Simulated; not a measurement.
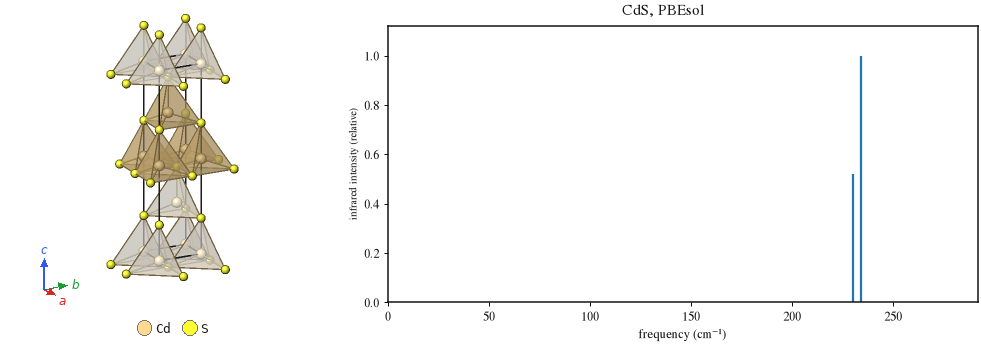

Calculation: perturbation theory at the zone centre of a relaxed insulator, optical modes (intensities summed over a level), dielectric tensors and Born charges, a negative frequency is imaginary, spin-unpolarised plane waves. Level: PBEsol.

- periodic directions: 3
- potentials: PAW
- wave cutoff: 420 eV
- k mesh: 6×6×2

The given structure:
```
Cd S
1.0
     4.12251    0.00000    0.00000
    -2.06125    3.57020    0.00000
     0.00000    0.00000   13.43614
Cd S
4 4
Direct
  0.00000 0.00000 0.99971
  0.33333 0.66667 0.24989
  0.00000 0.00000 0.49971
  0.66667 0.33333 0.74989
  0.00000 0.00000 0.18760
  0.33333 0.66667 0.43780
  0.00000 0.00000 0.68760
  0.66667 0.33333 0.93780
```

Caption: Infrared spectrum of the zone-centre phonons for CdS, space group P6_3mc (No. 186) (cell built by us, not taken from a database). The spectrum is scaled to its strongest line. These are zero-field (TO) frequencies; inactive modes don't show. The conventional cell is drawn beside the plot.

The strongest infrared line is at 234.0 cm⁻¹, followed by 230.5 (52 % of it).

Keep in mind: response not fully shown to be converged on the k mesh.

Time and hardware: the PBEsol phonon run behind this took 5.9 min of wall time on 4 threads of AMD EPYC 7R43 (Zen 3), with a peak memory of 4.6 GiB. The command was `dft run input.yaml --threads 4 --pin off --max-ram 7372MiB --backend cpu --events-out ev --progress --plain --runs-dir out`. The host was shared with other jobs. The program was a development build.
